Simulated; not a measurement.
# Zn$_{4}$SiN: what the fields show

Input

```
crystal:
  lattice:
    - [0.0, 3.5290153903, 3.5290153903]
    - [3.5290153903, 0.0, 3.5290153903]
    - [3.5290153903, 3.5290153903, 0.0]
  atoms:
    - { symbol: Zn, position: [0.6248992362, 0.6248992362, 0.6248992362] }
    - { symbol: Zn, position: [0.6248992362, 0.6248992362, 0.1253022915] }
    - { symbol: Zn, position: [0.6248992362, 0.1253022915, 0.6248992362] }
    - { symbol: Zn, position: [0.1253022915, 0.6248992362, 0.6248992362] }
    - { symbol: Si, position: [0.0, 0.0, 0.0] }
    - { symbol: "N", position: [0.25, 0.25, 0.25], spin: 1.27 }
basis:
  ecutwfc: 420
kpoints:
  mp_grid: { grid: [10, 10, 10] }
hamiltonian:
  xc: pbe
scf:
  occupations: { method: gaussian, width: 0.1 }
output:
  forces: true
  stress: true
  eigenvalues: true
  populations: true
  write_density: true
  write_potential: true
  elf: true
  volumetric_format: npy
magnetization:
  spin_polarized: true
relax:
  adjacent_minimum: "off"
  f_tol: 0.01
  max_steps: 80
  cell: { stress_tol: 0.05 }
```

Run with:

```sh
dft run input.yaml --threads 1 --pin off --max-ram 2560MiB --backend cpu --events-out ev --progress --plain --runs-dir out
```

Below, planes, directions and counts refer to the conventional cell (a = 7.07 Å, b = 7.07 Å, c = 7.07 Å, α = 90.00°, β = 90.00°, γ = 90.00°).

The fields are those of the run's last geometry, not of the input's.

Space group F-43m; a structure generated by program, which may or may not match a known phase; spin-polarised.

Theory: DFT PBE, scalar-relativistic, plane waves, PAW.

Core electrons are frozen (PAW), and the valence fields are smoothed inside the atomic spheres.

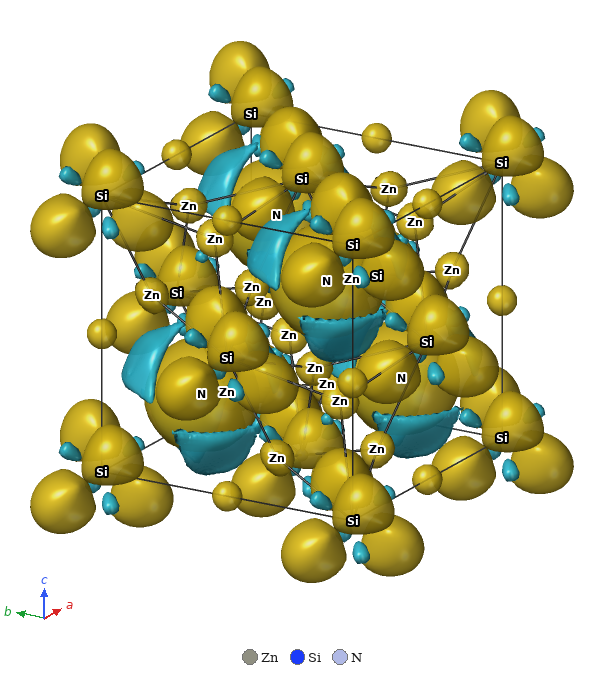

Figure 1. Isosurfaces of the spin density at +0.005 (yellow) and −0.005 e/Å³ (cyan), seen at an oblique angle. Sticks mark near contacts.

Question: Which atoms carry the moments, and with what signs?

Answer: The largest spin moments sit on N: +1.1 μB (×4) in one cell of 24 atoms: parallel main moments, as they must be, since the calculation's own cell holds one magnetic site. The cell of the calculation (6 atoms) carries 1.1 μB of net spin moment.

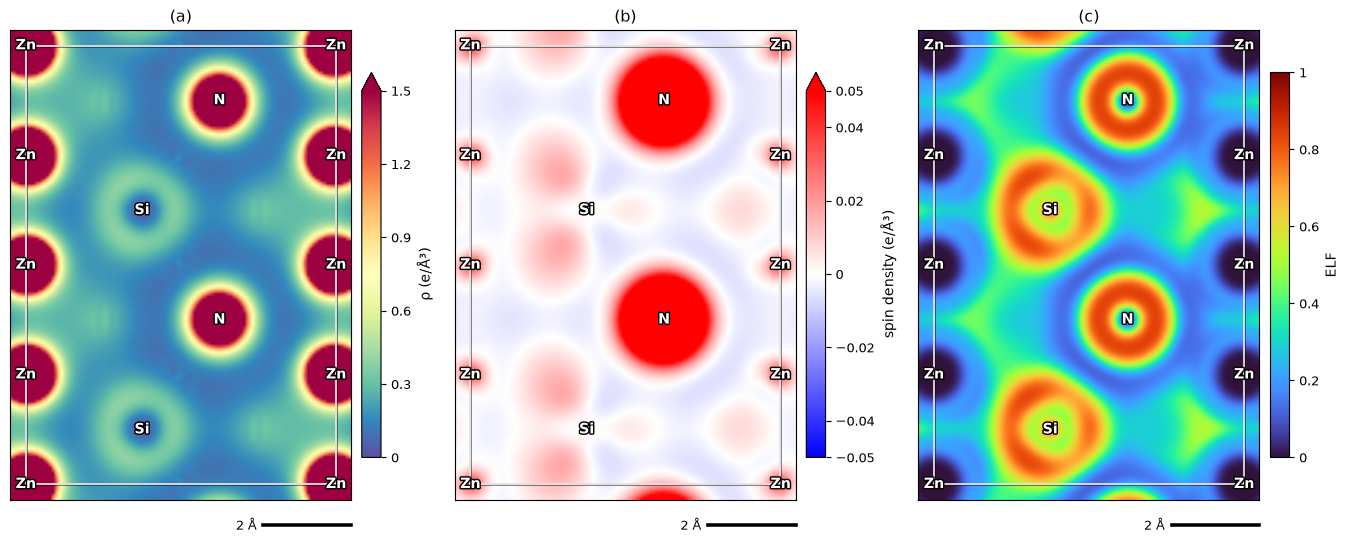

Figure 2. (a) valence charge density (pseudo); (b) magnetisation density (up minus down); (c) electron localisation function on the (101) plane of the conventional cell.

Question: What do the fields say about this system?

Answer:
- The plane passes through Zn, Si and N nuclei.
- Zn–N (2.93 Å): ρ at the midpoint is about 0.12 e/Å³; the ELF is about 0.15 at the midpoint (no shared electron pair shows on this line).
- Zn–Si (2.93 Å): ρ at the midpoint is about 0.19 e/Å³; the ELF peaks at about 0.80 in the valence shell of Si, 0.9 Å from its nucleus, and drops to about 0.20 between the two atoms.
- Si–N (3.06 Å): the density is about 0.15 e/Å³ at the midpoint, with its minimum of 0.12 e/Å³ about 1.7 Å from Si; the ELF is about 0.15 at the midpoint (no localised pair shows between them).
- Between the atoms the lowest density in this plane is 0.09 e/Å³.

Question: Does the calculation make it a metal, or give it a gap?

Answer: It is metallic or semimetallic at this level of theory: no gap opens.

Cost: the PBE cell relaxation behind this (6 atoms in its input) needed 76 s of wall time on one thread of Intel Xeon 6975P-C (Granite Rapids), with a peak memory of 0.56 GiB. The host was shared, so the time is rough. The program was a development build.
